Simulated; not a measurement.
Run report: GeSe, geometry relaxation (part 1 of 3)

The run: geometry relaxation of GeSe (R3m, 2 atoms in the cell). Method and program: DFT, PBE, dispersion d3bj, plane waves, PAW, no spin polarisation.

The structure was built on a prototype by a generator; it need not be a known phase. Figures and captions count atoms from 1; the log counts them from 0 in places.

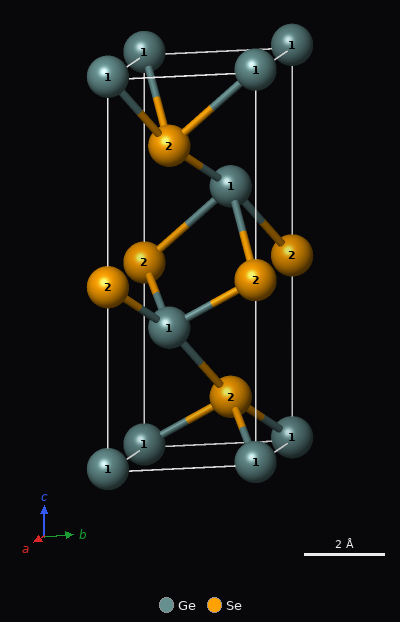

Figure 1. The structure as given in the input (ball-and-stick view of the cell 3 times as large as that of the calculation, set on its symmetry axes, seen slightly off an axis; atoms are numbered from 1 in the order of the input). Near neighbours in the crystal (not all of them lie inside the picture): Ge has 6 Se at 2.59 to 3.02 Å; Se has 6 Ge at 2.59 to 3.02 Å.

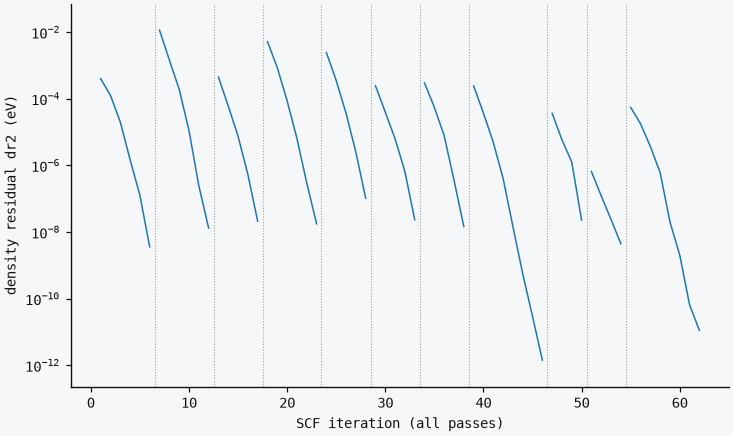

Figure 2. Convergence of the self-consistent field: density residual dr2 against the SCF iteration. The dotted lines part the SCF passes of the relaxation: geometry steps, rejected trials and re-solves on a re-selected basis. The 11 passes take 4 to 8 iterations each, 62 in all.

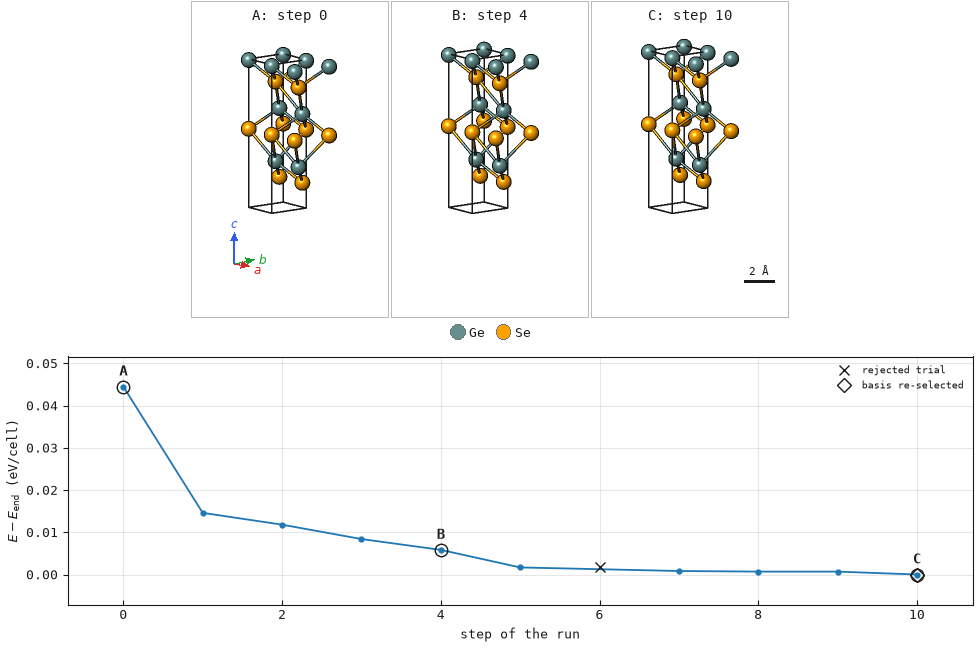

Figure 3. Frames of the relaxation (ball-and-stick view of the cell 3 times as large as that of the calculation, set on its symmetry axes, repeated 2 × 1 × 1, seen slightly off an axis) above the curves, on which the letters mark them (the first geometry is step 0 here and step 1 in the log).

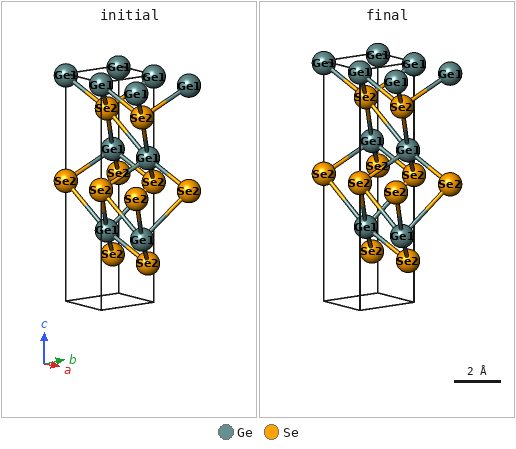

Figure 4. Before (left) and after (right) the relaxation, at one scale (ball-and-stick view of the cell 3 times as large as that of the calculation, set on its symmetry axes, repeated 2 × 1 × 1, seen slightly off an axis). After 9 geometry steps the energy has fallen by 43.8 meV per cell of the calculation. Largest force component: 0.4 eV/Å at the start, 0.00098 eV/Å at the end. The pressure goes from 3.22 to 0.01 GPa. The line search rejected the trial step at point 6 (counted from 0) and went back. The largest moves relative to the cell, 0.014 Å, are those of Ge1 and Se2. By element the largest moves are Ge 0.014 Å, Se 0.014 Å. The drawn cell changes as follows: a = b 3.870 → 3.969 Å (+2.6 %), c 10.010 → 10.569 Å (+5.6 %); the volume changes by +11.1 %. Among the contacts that change: Ge1–Se2 3.022 → 3.160 Å. The space group stays R3m (No. 160). A last SCF at the same geometry on a re-selected plane-wave basis shifts the energy by −0.7 meV per cell of the calculation. (Atoms are counted from 1 in the order of the input.)

The input that produced these results follows, with the program's output.

### Input file
```yaml
crystal:
  lattice:
    - [1.935, 1.11717277, 3.33666667]
    - [-1.935, 1.11717277, 3.33666667]
    - [0.0, -2.23434554, 3.33666667]
  atoms:
    - { symbol: Ge, position: [0.00777681, 0.00777681, 0.00777681] }
    - { symbol: Se, position: [0.47122319, 0.47122319, 0.47122319] }
basis:
  ecutwfc: 420
kpoints:
  mp_grid: { grid: [6, 6, 6] }
hamiltonian:
  xc: pbe
  dispersion: d3bj
scf:
  occupations: { method: gaussian, width: 0.02 }
output:
  forces: true
  stress: true
  eigenvalues: true
  write_density: true
  write_potential: true
  elf: true
  volumetric_format: npy
relax:
  adjacent_minimum: "off"
  f_tol: 0.005
  max_steps: 80
  cell: { stress_tol: 0.05 }
```

Launch command:
```bash
dft run input.yaml --threads 1 --pin off --max-ram 2560MiB --backend cpu --events-out ev --progress --plain --runs-dir out
```

### What the program printed
```
Engine: dft, x86_64-unknown-linux-gnu
Pseudopotentials: kind: paw
Pseudopotential: Ge, paw, valence charge 14, recommended cutoff 420 eV (normal), Ge.paw
Pseudopotential: Se, paw, valence charge 16, recommended cutoff 420 eV (normal), Se.paw
Functional definition: PBE
  parameter kappa = 0.804
  parameter beta = 0.06672455060314922
  exchange = pbe_x(kappa = kappa, mu = beta*pi^2/3)
  correlation = pbe_c(beta = beta)
Crystal: 2 atoms, lattice volume = 43.278 Å³
Basis set: ecut = 420 eV, 863 PW (Γ), exchange–correlation on 54×54×54 points (8 copies of the dense FFT grid, shifted against one another)
Bands: 19, of which v1, the nominal top of the filled ones, is band 15 counted from 1 (14 counted from 0)
Symmetry: 6 space group operations
Space group: R3m (ITA 160), of the structure as read, at distance tolerance 3.5e-5 Å
k-points: 32 of 216 (time reversal used)
Non-local potential: Ge, projectors of the file, l = 0: 2, l = 1: 2, l = 2: 3, l = 3: 1
Non-local potential: Se, projectors of the file, l = 0: 2, l = 1: 2, l = 2: 3, l = 3: 1
PAW form: soft (Blöchl's): semilocal exchange-correlation on the pseudo side does not see the compensation charge
PAW one-centre angular grid: Ge, 590 points (default); XC on 64 Gauss nodes
PAW one-centre angular grid: Se, 590 points (default); XC on 64 Gauss nodes
Initial density: superposition of atomic densities (neutral atoms: chi_scale 0, normalization atom), corrected by the library's trained network
Initial wavefunctions: pseudopotential atomic-orbital guess
Functional: x = pbe(κ = 0.804, μ = 0.2195149727645171), c = pbe(β = 0.06672455060314922)
SCF iter   1: F=—  HF=-9765.183248 eV  |F-HF|=—  |Δ(HF+E_count)|=         —  Δρ=1.10e-3  dr2=4.03e-4  ethr=1.77e-3  ⟨swp⟩=6.0  Hψ=2771  notcnv=0
preconditioner: auto → none  [insulator: Δε(μ)=0.444 eV  Ē_g=19.744 eV  σ=0.020 eV  W_gap=1.00  n_scr=14 (ndim 8)  ℏωp=25.2 eV  f_vac=0.008  D(μ)=0.00/eV (n_scr^D=0)  ε∞_Penn≈2.6]
SCF iter   2: F=—  HF=-9765.183262 eV  |F-HF|=—  |Δ(HF+E_count)|=   1.35e-5  Δρ=6.24e-4  dr2=1.27e-4  ethr=1.34e-6  ⟨swp⟩=2.2  Hψ=1442  notcnv=0
SCF iter   3: F=—  HF=-9765.183298 eV  |F-HF|=—  |Δ(HF+E_count)|=   3.61e-5  Δρ=2.42e-4  dr2=2.03e-5  ethr=4.24e-7  ⟨swp⟩=2.0  Hψ=928  notcnv=0
SCF iter   4: F=—  HF=-9765.183316 eV  |F-HF|=—  |Δ(HF+E_count)|=   1.88e-5  Δρ=6.13e-5  dr2=1.50e-6  ethr=6.76e-8  ⟨swp⟩=2.0  Hψ=768  notcnv=0
SCF iter   5: F=—  HF=-9765.183317 eV  |F-HF|=—  |Δ(HF+E_count)|=   1.61e-7  Δρ=2.16e-5  dr2=1.27e-7  ethr=4.98e-9  ⟨swp⟩=2.0  Hψ=1086  notcnv=0
SCF iter   6: F=-9765.183317 eV  HF=-9765.183317 eV  |F-HF|=1.00e-9  |Δ(HF+E_count)|=   5.60e-8  Δρ=3.49e-6  dr2=3.58e-9  ethr=3.33e-10  ⟨swp⟩=8.2  Hψ=4265  notcnv=0
SCF 1 converged in 6 iterations: F = -9765.183317 eV  dr2 = 3.58e-9
  greatest PAW one-centre occupation: 1.000 electrons in one spin orbital (limit 2), on the Se atom at site 1 (counted from 0), in its partial waves of l = 2
relax step   1: F+E_penalty+E_count = -9765.18331658 eV  Δ(F+E_penalty+E_count) = +0.000e0 eV  max|allowed force component| = 3.992e-1 eV/Å  Δτ_max = 0.0000 Å  P = +3.219 GPa  Ω = 43.278 Å³  (6 SCF iters, dr2 threshold 1.00e-7 eV, accepted)
Crystal: 2 atoms, lattice volume = 45.485 Å³
Basis set: ecut = 420 eV, 893 PW (Γ), exchange–correlation on 54×54×54 points (8 copies of the dense FFT grid, shifted against one another)
Initial density: handed on by an earlier stage of this run
Initial wavefunctions: those handed on with the density
iter 1 solved again at ethr=3.87e-5 eV; its pass at ethr=3.10e-3 eV (dr2=1.16e-2 eV) is discarded
SCF iter   1: F=—  HF=-9765.216421 eV  |F-HF|=—  |Δ(HF+E_count)|=         —  Δρ=3.83e-3  dr2=1.15e-2  ethr=3.87e-5  ⟨swp⟩=1.4  Hψ=3514  notcnv=0
preconditioner: auto → none  [insulator: Δε(μ)=0.440 eV  Ē_g=19.486 eV  σ=0.020 eV  W_gap=1.00  n_scr=14 (ndim 8)  ℏωp=24.6 eV  f_vac=0.016  D(μ)=0.00/eV (n_scr^D=0)  ε∞_Penn≈2.6]
SCF iter   2: F=—  HF=-9765.213622 eV  |F-HF|=—  |Δ(HF+E_count)|=   2.80e-3  Δρ=1.61e-3  dr2=1.47e-3  ethr=3.85e-5  ⟨swp⟩=2.9  Hψ=947  notcnv=0
SCF iter   3: F=—  HF=-9765.213203 eV  |F-HF|=—  |Δ(HF+E_count)|=   4.18e-4  Δρ=6.99e-4  dr2=1.94e-4  ethr=4.89e-6  ⟨swp⟩=2.0  Hψ=1214  notcnv=0
SCF iter   4: F=—  HF=-9765.213214 eV  |F-HF|=—  |Δ(HF+E_count)|=   1.07e-5  Δρ=1.72e-4  dr2=1.12e-5  ethr=6.48e-7  ⟨swp⟩=2.0  Hψ=673  notcnv=0
SCF iter   5: F=—  HF=-9765.213217 eV  |F-HF|=—  |Δ(HF+E_count)|=   2.70e-6  Δρ=3.12e-5  dr2=2.49e-7  ethr=3.74e-8  ⟨swp⟩=2.0  Hψ=1088  notcnv=0
SCF iter   6: F=-9765.213217 eV  HF=-9765.213217 eV  |F-HF|=6.01e-9  |Δ(HF+E_count)|=   2.39e-7  Δρ=8.43e-6  dr2=1.32e-8  ethr=6.67e-10  ⟨swp⟩=9.1  Hψ=4688  notcnv=0
WARN: dispersion: an atom stands within reach of a switch of its C6 between two reference coordination numbers of its element: through that C6 alone, e_disp changes by 0.025 eV or more while the distances to its neighbours run over a stretch of 0.05 Å that contains this geometry (sites counted from 0 in the run's list of atoms or, in a supercell that it derives, in that cell's: here a list of 2) — site 0 (Ge): coordination number 3.709 (about 3.38 to 4.04 with every neighbour 0.05 Å farther or nearer), switch near 3.408 between the references 3.897 (weight 0.91) and 2.919 (weight 0.09), e_disp changing by some 0.04 eV. This is how the published method behaves, and the energy and the forces stay consistent. Where you compare this geometry's total energy with another's, compare their components.e_disp too, and, where the geometries are yours to choose, keep both on one side of the switch, which a site's coordination number tells: a relaxation that ends in reach of it can search the other side under relax.adjacent_minimum: search, except where no move that the cell, the constraints and the symmetry allow carries the atom there
SCF 2 converged in 6 iterations: F = -9765.213217 eV  dr2 = 1.32e-8
  Residual-converged pass: ⟨swp⟩=1.0  Hψ=736  notcnv=0  max |occ|·‖R‖ = 7.0e-9 eV (tolerance 1.0e-8 eV)  dr2=1.32e-8  dr2_onsite=1.76e-8  max |Δocc| = 4.3e-60
relax step   2: F+E_penalty+E_count = -9765.21321701 eV  Δ(F+E_penalty+E_count) = -2.990e-2 eV  max|allowed force component| = 2.567e-3 eV/Å  Δτ_max = 0.0204 Å  P = +0.473 GPa  Ω = 45.485 Å³  energy of the carried Pulay correction = -2.657e-4 eV  (6 SCF iters, dr2 threshold 2.00e-7 eV, accepted)
Crystal: 2 atoms, lattice volume = 46.249 Å³
Basis set: ecut = 420 eV, 911 PW (Γ), exchange–correlation on 54×54×54 points (8 copies of the dense FFT grid, shifted against one another)
iter 1 solved again at ethr=1.63e-6 eV; its pass at ethr=3.10e-3 eV (dr2=4.89e-4 eV) is discarded
SCF iter   1: F=—  HF=-9765.216117 eV  |F-HF|=—  |Δ(HF+E_count)|=         —  Δρ=8.37e-4  dr2=4.48e-4  ethr=1.63e-6  ⟨swp⟩=1.9  Hψ=3576  notcnv=0
preconditioner: auto → none  [insulator: Δε(μ)=0.463 eV  Ē_g=10.080 eV  σ=0.020 eV  W_gap=1.00  n_scr=14 (ndim 8)  ℏωp=17.3 eV  f_vac=0.015  D(μ)=0.00/eV (n_scr^D=0)  ε∞_Penn≈3.9]
SCF iter   2: F=—  HF=-9765.216018 eV  |F-HF|=—  |Δ(HF+E_count)|=   9.89e-5  Δρ=3.35e-4  dr2=6.10e-5  ethr=1.49e-6  ⟨swp⟩=2.3  Hψ=934  notcnv=0
SCF iter   3: F=—  HF=-9765.216015 eV  |F-HF|=—  |Δ(HF+E_count)|=   2.86e-6  Δρ=1.57e-4  dr2=7.52e-6  ethr=2.03e-7  ⟨swp⟩=2.4  Hψ=1009  notcnv=0
SCF iter   4: F=—  HF=-9765.216018 eV  |F-HF|=—  |Δ(HF+E_count)|=   2.83e-6  Δρ=4.12e-5  dr2=5.38e-7  ethr=2.51e-8  ⟨swp⟩=2.6  Hψ=1022  notcnv=0
SCF iter   5: F=-9765.216019 eV  HF=-9765.216019 eV  |F-HF|=1.59e-8  |Δ(HF+E_count)|=   3.28e-7  Δρ=8.19e-6  dr2=2.11e-8  ethr=6.67e-10  ⟨swp⟩=9.8  Hψ=5216  notcnv=0
WARN: dispersion: an atom stands within reach of a switch of its C6 between two reference coordination numbers of its element: through that C6 alone, e_disp changes by 0.025 eV or more while the distances to its neighbours run over a stretch of 0.05 Å that contains this geometry (sites counted from 0 in the run's list of atoms or, in a supercell that it derives, in that cell's: here a list of 2) — site 0 (Ge): coordination number 3.592 (about 3.27 to 3.91 with every neighbour 0.05 Å farther or nearer), switch near 3.408 between the references 3.897 (weight 0.81) and 2.919 (weight 0.19), e_disp changing by some 0.05 eV. This is how the published method behaves, and the energy and the forces stay consistent. Where you compare this geometry's total energy with another's, compare their components.e_disp too, and, where the geometries are yours to choose, keep both on one side of the switch, which a site's coordination number tells: a relaxation that ends in reach of it can search the other side under relax.adjacent_minimum: search, except where no move that the cell, the constraints and the symmetry allow carries the atom there
SCF 3 converged in 5 iterations: F = -9765.216019 eV  dr2 = 2.11e-8
  Residual-converged pass: ⟨swp⟩=1.0  Hψ=736  notcnv=0  max |occ|·‖R‖ = 6.9e-9 eV (tolerance 1.0e-8 eV)  dr2=2.11e-8  dr2_onsite=9.62e-9  max |Δocc| = 1.0e-68
relax step   3: F+E_penalty+E_count = -9765.21601859 eV  Δ(F+E_penalty+E_count) = -2.802e-3 eV  max|allowed force component| = 2.434e-2 eV/Å  Δτ_max = 0.0077 Å  P = +0.701 GPa  Ω = 46.249 Å³  energy of the carried Pulay correction = -3.547e-4 eV  (5 SCF iters, dr2 threshold 2.00e-7 eV, accepted)
Crystal: 2 atoms, lattice volume = 48.920 Å³
Basis set: ecut = 420 eV, 953 PW (Γ), exchange–correlation on 54×54×54 points (8 copies of the dense FFT grid, shifted against one another)
iter 1 solved again at ethr=1.74e-5 eV; its pass at ethr=3.10e-3 eV (dr2=5.21e-3 eV) is discarded
```

Run time: the PBE+D3(BJ) cell relaxation behind this (2 atoms in its input) needed 75 s on one thread of AMD EPYC (Zen 3), with a peak memory of 0.39 GiB. The host was shared with other jobs. The program was a development build.
